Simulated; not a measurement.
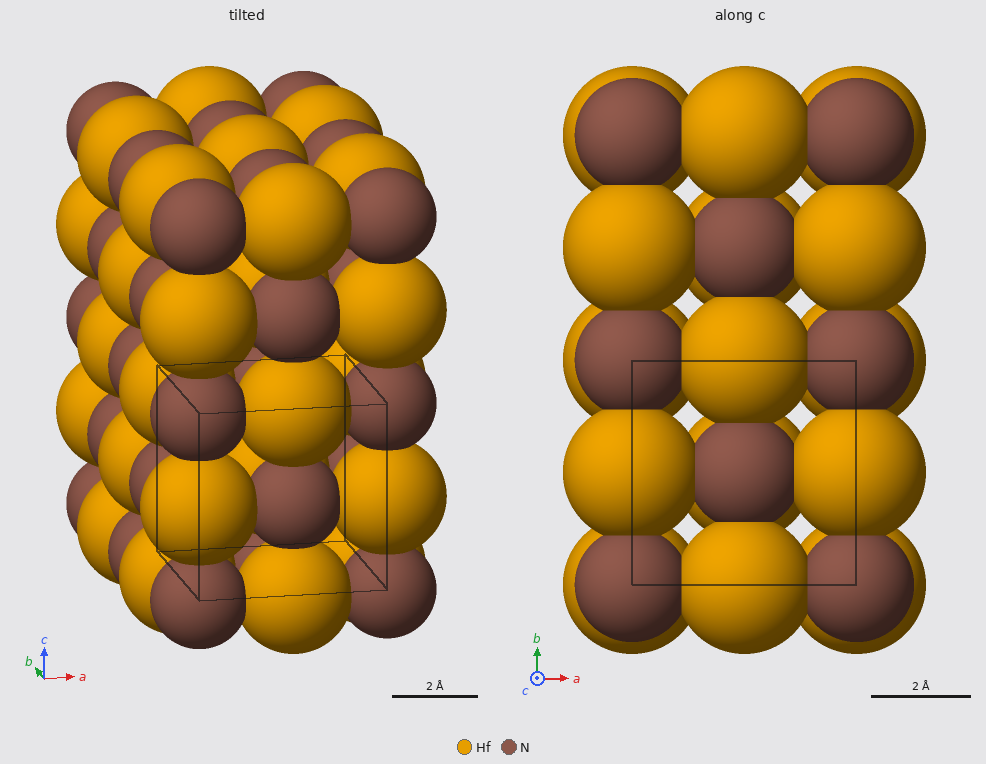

Crystal structure, space-filling style, seen slightly off an axis and along the c axis. The drawing covers 1×2×2 cells, and the solid lines enclose one conventional unit cell.

HfN, space group Fm-3m (No. 225), a = 4.55 Å, b = 4.55 Å, c = 4.55 Å, α = 90.00°, β = 90.00°, γ = 90.00°.

Setup: DFT PBE, spin-orbit coupling, plane waves, PAW; plane waves up to 420 eV, k-points about 0.20 Å⁻¹ apart, Gaussian smearing of 0.05 eV, no moments seeded, so the run stays non-magnetic, spinor wavefunctions.

**Is it conducting or gapped at this level?**

No gap: in this calculation bands cross the Fermi level.

**What is the computed pressure?**

The computed pressure is 0.0 GPa, close to zero.

The starting point was a structure type known for this compound. The cell was then set to another volume. It went into a calculation with the program.

A run of the PBE single point with spin-orbit coupling behind this (2 atoms in its input) took 4.1 s (wall time) on 4 threads of Arm Neoverse V1, with a peak memory of 0.53 GiB. The host was shared, and the program was a development build.
